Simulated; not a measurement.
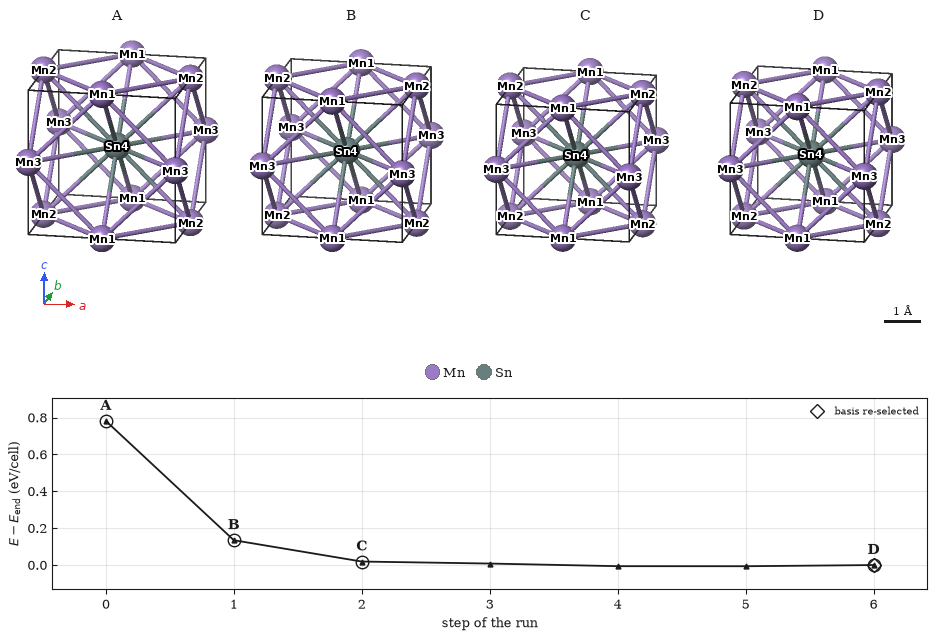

Frames of a relaxation of crystalline Mn3Sn (a generated structure, set up in Pm-3m) (coarse preliminary run), marked on the history of the run. A ball-and-stick model of the cell of the calculation, seen slightly off an axis.

Theory: DFT PBE, scalar-relativistic, plane waves, PAW.

The input:
```yaml
crystal:
  lattice:
    - [4.21517153, 0.0, 0.0]
    - [0.0, 4.21517153, 0.0]
    - [0.0, 0.0, 4.21517153]
  atoms:
    - { symbol: Mn, position: [0.5, 0.0, 0.0], spin: 4.0 }
    - { symbol: Mn, position: [0.0, 0.5, 0.0], spin: 4.0 }
    - { symbol: Mn, position: [0.0, 0.0, 0.5], spin: 4.0 }
    - { symbol: Sn, position: [0.5, 0.5, 0.5] }
basis:
  ecutwfc: 420
kpoints:
  mp_grid: { grid: [4, 4, 4] }
hamiltonian:
  xc: pbe
scf:
  occupations: { method: gaussian, width: 0.1 }
  lower_state_search: "off"
output:
  forces: true
  stress: true
  eigenvalues: true
  populations: true
magnetization:
  spin_polarized: true
relax:
  adjacent_minimum: "off"
  f_tol: 0.04
  max_steps: 70
  cell: { stress_tol: 0.4 }
```

Run as
```bash
dft run input.yaml --threads 1 --pin off --max-ram 2560MiB --backend cpu --events-out ev --progress --plain --runs-dir out
```

### Describe the path.

No atom moves by more than 0.005 Å relative to the cell. The volume changes by −24.2 %, with a = b = c 4.215 → 3.843 Å (−8.8 %). Among the contacts that change: Mn1–Sn4 2.981 → 2.718 Å, Mn1–Mn2 2.981 → 2.718 Å. The space group stays Pm-3m (No. 221). After 5 accepted moves (6 points after the start) the energy has fallen by 0.782 eV per cell of the calculation. All forces vanish by symmetry, so only the cell relaxes. Pressure: −11.29 GPa at the start and −0.06 GPa at the end. At 1 point the geometry stayed and the basis and grid were re-selected for the new cell (energy shift of 6.4 meV per cell of the calculation at most each time). The run took 59 s on 1 thread of Intel(R) Xeon(R) Processor @ 2.50GHz (Skylake/Cascade Lake), on a shared host, peak memory 0.41 GiB. Energy changes below include the shifts from bases selected anew. From step 0 to 1: volume −13.9 %, energy −0.647 eV per cell of the calculation. From step 1 to 2: volume −14.6 %, energy −0.116 eV per cell of the calculation. From step 2 to 6: volume +3.1 %, energy −19.1 meV per cell of the calculation.

```tsv
step	E − E(0), meV/atom	pressure, GPa	volume, Å³/atom	note
0	0.00	-11.29	18.723	
1	-161.73	-7.20	16.116	
2	-190.65	4.99	13.763	
3	-193.37	-3.28	14.513	
4	-196.94	0.58	14.135	
5	-197.01	-0.05	14.191	
6	-195.42	-0.06	14.191	same geometry, new basis
```

Limits of the set-up: the k-point mesh may be coarse for a cell with partly filled bands.
